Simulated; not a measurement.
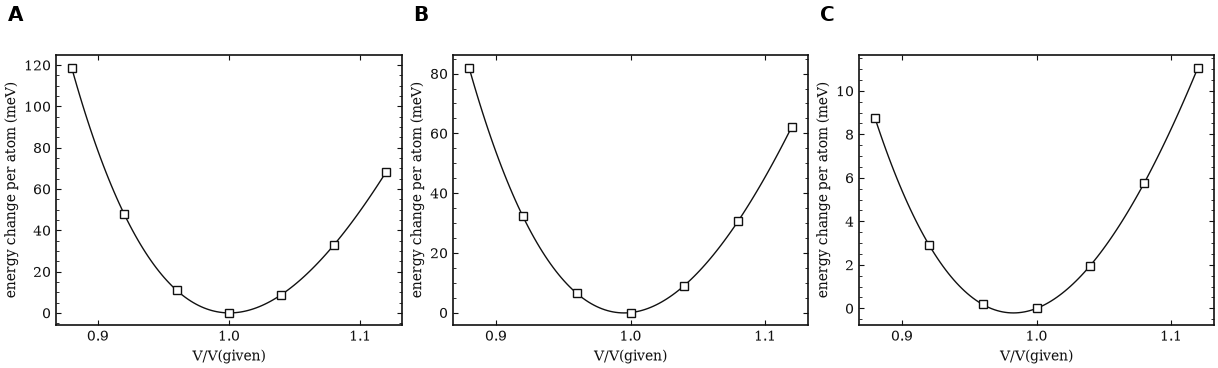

Each panel shows the energy change per atom against V/V(given) for one of these solids: Ag, P6_3/mmc (No. 194), 16.7 Å³/atom; Cs, Im-3m (No. 229), 110.4 Å³/atom; Se, Fm-3m (No. 225), 19.3 Å³/atom.

Computed with an electronic-structure code: plane-wave DFT, scalar-relativistic PAW made under PBE with cores redone for the functional, no dispersion; the given relaxed cell is scaled uniformly, energy at zero smearing counts from the unscaled cell, pressure at the given Fermi-Dirac smearing is positive in compression. Level: PBEsol, no spin polarisation.

> Match the panels to the solids.

A is Ag (energy change per atom from 0 meV to 119 meV, V0 16.66 Å³/atom, B0 119 GPa); B is Se (energy change per atom from 0.00 meV to 82.01 meV, V0 19.22 Å³/atom, B0 81.9 GPa); C is Cs (energy change per atom from 0.00 meV to 11.07 meV, V0 108.6 Å³/atom, B0 2.07 GPa).

Time and hardware: 21 timed runs behind this (PBEsol equation of state) took 0.81 to 9 s of wall time each (median 2 s), on 2 to 4 threads (processor not recorded). The program was a development build.
